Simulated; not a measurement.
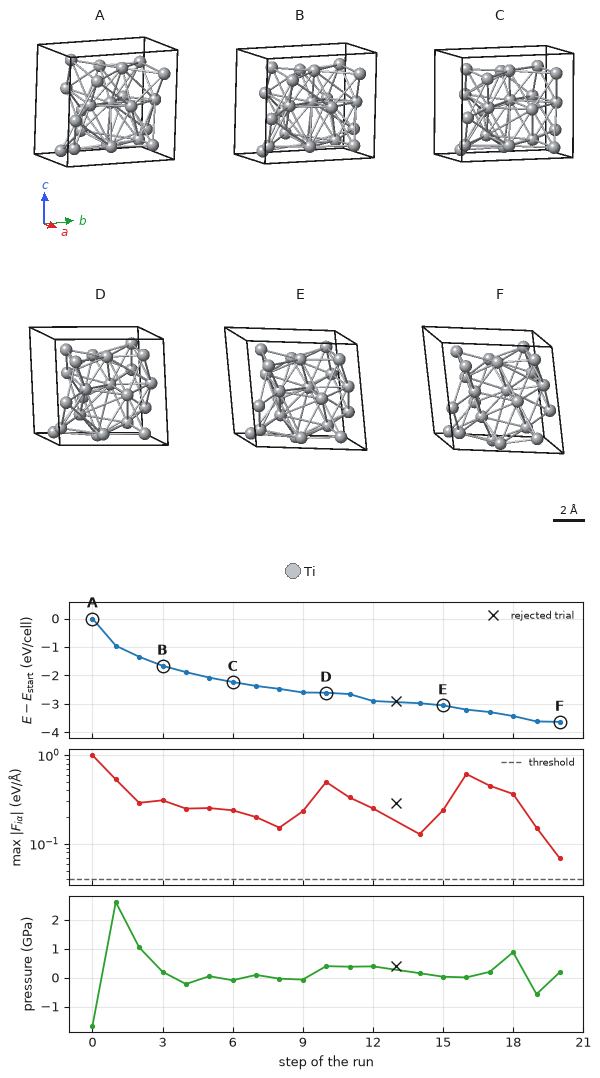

Frames of a relaxation of an amorphous cell of composition Ti (coarse preliminary run), marked on the history of the run. A ball-and-stick model of the cell of the calculation, reduced to other axes, seen slightly off an axis. Lengths and directions refer to the drawn axes.

Case: the quenched liquid.

Theory: DFT PBE, scalar-relativistic, plane waves, PAW.

The input:
```yaml
crystal:
  lattice:
    - [7.403636, 0.024252, -0.115653]
    - [0.024252, 7.258486, -0.376421]
    - [-0.115653, -0.376421, 7.422113]
  atoms:
    - { symbol: Ti, position: [0.5746575546, 0.0397163845, 0.2275349439] }
    - { symbol: Ti, position: [0.6487589055, 0.7827892311, 0.5163595525] }
    - { symbol: Ti, position: [0.2912648705, 0.4456263498, 0.7522690886] }
    - { symbol: Ti, position: [0.5926247487, 0.2807421214, 0.9169459704] }
    - { symbol: Ti, position: [0.934999042, 0.8299132174, 0.2327545892] }
    - { symbol: Ti, position: [0.0752205954, 0.965349379, 0.5875357334] }
    - { symbol: Ti, position: [0.1605660361, 0.4994931836, 0.0926733825] }
    - { symbol: Ti, position: [0.940700481, 0.5576301231, 0.4993478308] }
    - { symbol: Ti, position: [0.1325766419, 0.7672770776, 0.87084448] }
    - { symbol: Ti, position: [0.4702300852, 0.7935990475, 0.8714473661] }
    - { symbol: Ti, position: [0.295505064, 0.6776644803, 0.4937040311] }
    - { symbol: Ti, position: [0.7898227357, 0.5959132781, 0.8513342488] }
    - { symbol: Ti, position: [0.4143117501, 0.0667288204, 0.618025859] }
    - { symbol: Ti, position: [0.7756730456, 0.1262734982, 0.5149374014] }
    - { symbol: Ti, position: [0.200885503, 0.256517457, 0.3827603024] }
    - { symbol: Ti, position: [0.950505771, 0.3004969149, 0.8026091197] }
    - { symbol: Ti, position: [0.60233998, 0.6234324326, 0.1818254586] }
    - { symbol: Ti, position: [0.2106991518, 0.1211347186, 0.9705289513] }
    - { symbol: Ti, position: [0.807381417, 0.958462084, 0.8604644149] }
    - { symbol: Ti, position: [0.5662983784, 0.421764285, 0.5188740279] }
    - { symbol: Ti, position: [0.8705746582, 0.2992321223, 0.1826133707] }
    - { symbol: Ti, position: [0.2861515287, 0.9022505987, 0.249876331] }
  symmetry: { detect: false }
basis:
  ecutwfc: 420
kpoints:
  mp_grid: { grid: [2, 2, 2], shift: [0.5, 0.5, 0.5] }
hamiltonian:
  xc: pbe
scf:
  occupations: { method: gaussian, width: 0.1 }
  lower_state_search: "off"
output:
  forces: true
  stress: true
  eigenvalues: true
relax:
  adjacent_minimum: "off"
  f_tol: 0.04
  max_steps: 70
  cell: { stress_tol: 0.3 }
```

Run as
```bash
dft run input.yaml --threads 2 --pin off --max-ram 5120MiB --backend cpu --events-out ev --progress --plain --runs-dir out
```

What happens along the run?

The run was cut off at its time limit before the relaxation converged, so the last structure is only a point on the way. The energy falls by 3.631 eV per cell of the calculation in 19 accepted moves (20 points after the start). The largest force component goes from 1 to 0.068 eV/Å. The pressure goes from −1.68 to 0.19 GPa. The line search rejected the trial step at point 13 of the run, counted from 0. The atom that moves furthest relative to the cell is Ti14 (1.41 Å roughly along [0 1 1]). The drawn cell changes as follows: a 7.268 → 6.872 Å (−5.5 %), b 7.405 → 7.935 Å (+7.2 %), c 7.433 → 7.287 Å (−2.0 %), α 88.2° → 102.9°, β 84.1° → 87.5°, γ 89.6° → 101.9°; the volume changes by −4.7 %. Near-neighbour distances that change, for instance: Ti7–Ti14 5.268 → 2.996 Å, Ti14–Ti18 5.247 → 3.041 Å, Ti15–Ti21 2.854 → 4.941 Å, Ti4–Ti14 3.401 → 5.274 Å. New near contacts form: Ti11–Ti16 (4.59 → 3.00 Å), Ti14–Ti18 (5.25 → 3.04 Å), Ti14–Ti22 (4.53 → 2.94 Å), Ti15–Ti17 (4.40 → 2.80 Å). Near contacts open: Ti11–Ti20 (2.74 → 4.05 Å), Ti13–Ti14 (2.85 → 4.29 Å), Ti15–Ti21 (2.85 → 4.94 Å), Ti17–Ti22 (3.10 → 4.05 Å). From step 0 to 3: Ti17 moves most (0.47 Å), volume −2.7 %, energy −1.660 eV per cell of the calculation. From step 3 to 6: Ti atoms move most (0.45 Å), volume +0.5 %, energy −0.570 eV per cell of the calculation. From step 6 to 10: Ti14 moves most (0.63 Å), volume −1.6 %, energy −0.377 eV per cell of the calculation. From step 10 to 15: Ti16 moves most (0.26 Å), energy −0.444 eV per cell of the calculation. From step 15 to 20: Ti atoms move most (0.32 Å), volume −1.0 %, energy −0.580 eV per cell of the calculation.

```
step  E − E(0), meV/atom  largest force component, eV/Å  pressure, GPa  volume, Å³/atom      note
   0                0.00                         0.9984          -1.68           18.078          
   1              -43.39                         0.5311           2.61           17.180          
   2              -61.09                         0.2897           1.05           17.426          
   3              -75.47                         0.3092           0.20           17.593          
   4              -85.58                         0.2495          -0.22           17.690          
   5              -94.35                         0.2528           0.05           17.658          
   6             -101.38                         0.2387          -0.09           17.674          
   7             -107.71                         0.2003           0.09           17.626          
   8             -112.32                         0.1522          -0.04           17.611          
   9             -118.13                         0.2326          -0.07           17.541          
  10             -118.51                         0.4972           0.40           17.391          
  11             -120.65                         0.3328           0.38           17.418          
  12             -131.70                         0.2510           0.39           17.359          
  13             -131.45                         0.2921           0.39           17.346  rejected
  14             -135.25                         0.1287           0.15           17.389          
  15             -138.71                         0.2390           0.03           17.391          
  16             -145.48                         0.6109           0.01           17.336          
  17             -149.32                         0.4513           0.20           17.219          
  18             -155.72                         0.3644           0.88           17.168          
  19             -164.33                         0.1522          -0.57           17.344          
  20             -165.07                         0.0685           0.19           17.225
```

Limits of the set-up: the k-point mesh may be coarse for a cell with partly filled bands; the periodic images lie only 7.3 Å apart, so the values are limited by the cell's size.

The PBE cell relaxation behind this (22 atoms in its input) was stopped at its time limit after 12 min of wall time on 2 threads of Arm Neoverse V1, with a peak memory of 0.93 GiB. The host was shared, so the time is rough. The program was a development build.
